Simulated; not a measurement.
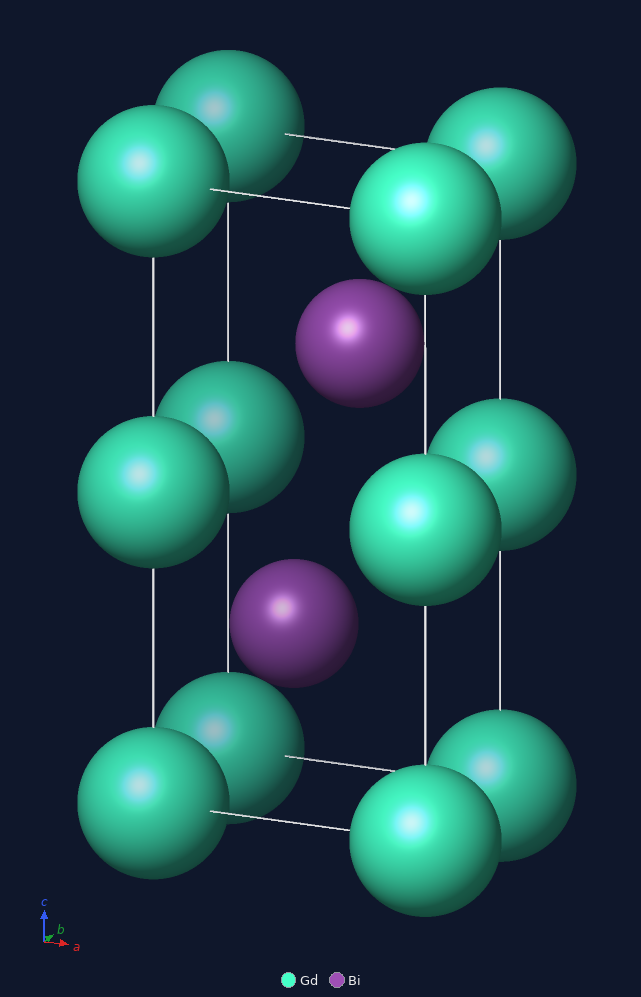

This spheres-only model is shown slightly off an axis. The edges of the conventional unit cell are marked.

GdBi, nickel arsenide (NiAs) type, space group P6_3/mmc (No. 194), a = 4.493 Å, b = 4.493 Å, c = 7.748 Å, α = 90.00°, β = 90.00°, γ = 120.00°. The initial geometry was a structure type filled with these elements by a generator (whether the compound takes this form wasn't checked). Earlier steps of the study may have refined or changed the cell and positions. It went into a calculation with the program.

This one geometry was computed with an electronic-structure code (DFT, plane waves, PAW) at three levels of theory: PBEsol, LDA and r2SCAN.

### Which level gives the highest pressure at this volume, and what does that say about its equilibrium volume?

Highest: r2SCAN (-0.8 GPa), which points to the largest equilibrium volume. Lowest, with the smallest volume: LDA (-4.0 GPa). Levels within 0.5 GPa of each other can't be told apart.

### How does the band gap change with the level of theory?

All levels give a metal.

### Collect the results in a table.

| level | cutoff (eV) | k-mesh of the run's cell | gap (eV) | pressure (GPa) | absolute moment (μB/atom) |
| --- | --- | --- | --- | --- | --- |
| PBEsol | 420 | 8×8×6 | metal | -2.4 | 3.57 |
| LDA | 420 | 8×8×6 | metal | -4.0 | 3.55 |
| r2SCAN | 500 | 8×8×6 | metal | -0.8 | 3.67 |

Gaps are taken on the k-mesh, the band path or extra points of each run.

Wall-clock times with 4 atoms in the input: PBEsol single point, 33 s; LDA single point, 37 s; r2SCAN single point, 1.8 min. They ran on 2 threads of Arm Neoverse N1. Launch command: `dft run input.yaml --threads 2 --pin off --max-ram 2662MiB --backend cpu --events-out ev --progress --plain --runs-dir out`. The times give a sense of scale, and aren't a controlled comparison. The hosts were shared, and the program was a development build.
